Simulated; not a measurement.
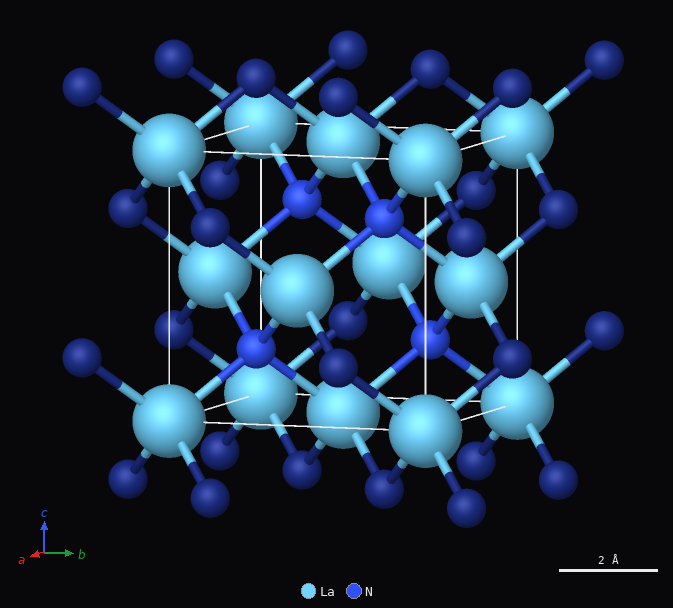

This ball-and-stick model is shown slightly off an axis. The lines enclose the conventional unit cell; boundary atoms appear with their images. Every bond is drawn to its end, so some atoms lie outside the box, in fainter colours.

LaN, zinc blende (sphalerite type), space group F-43m (No. 216), a = 5.605 Å, b = 5.605 Å, c = 5.605 Å, α = 90.00°, β = 90.00°, γ = 90.00°. The model was built from a structure type filled with these elements by a generator (whether the compound takes this form wasn't checked). Earlier steps of the study may have refined or changed the cell and positions. A calculation with the program used it as input.

This one geometry was computed with an electronic-structure code (DFT, plane waves, PAW) at six levels of theory: PBE with spin-orbit coupling, r2SCAN, LC-wPBE, PBE, HSE06 and dielectric-dependent PBE0 (fraction 1/eps_inf of PBE). It was relaxed beforehand with r2SCAN.

How does the band gap change with the level of theory?

PBE with spin-orbit coupling: a gap of 1.09 eV, indirect; PBE: a gap of 1.17 eV, indirect; r2SCAN: a gap of 1.51 eV, indirect; dielectric-dependent PBE0 (fraction 1/eps_inf of PBE): a gap of 2.00 eV, indirect; HSE06: a gap of 2.17 eV, indirect; LC-wPBE: a gap of 6.92 eV, indirect.

Collect the results in a table.

| level | cutoff (eV) | k-mesh of the run's cell | gap (eV) | pressure (GPa) |
| --- | --- | --- | --- | --- |
| PBE with spin-orbit coupling | 420 | 8×8×8 | 1.09 | 0.3 |
| r2SCAN | 500 | 8×8×8 | 1.51 | 0.0 |
| LC-wPBE | 420 | 6×6×6 | 6.92 | -0.6 |
| PBE | 420 | 8×8×8 | 1.17 | 0.4 |
| HSE06 | 420 | 6×6×6 | 2.17 | -0.6 |
| dielectric-dependent PBE0 (fraction 1/eps_inf of PBE) | 420 | 6×6×6 | 2.00 | -0.1 |

Gaps are taken on the k-mesh or band path of each run.

Time and hardware: 6 timed runs behind this (inputs of 2 atoms) needed 1.9 to 79 s of wall time each (median 25 s), on 2 threads of Arm Neoverse V1. For example: PBE band structure, 1.9 s; r2SCAN single point, 3.5 s; LC-wPBE single point, 43 s; HSE06 single point, 77 s. Launch command: `dft run input.yaml --threads 2 --pin off --max-ram 2211MiB --backend cpu --events-out ev --progress --plain --runs-dir out`. The times give a sense of scale, and aren't a controlled comparison. The hosts were shared, and the program was a development build.
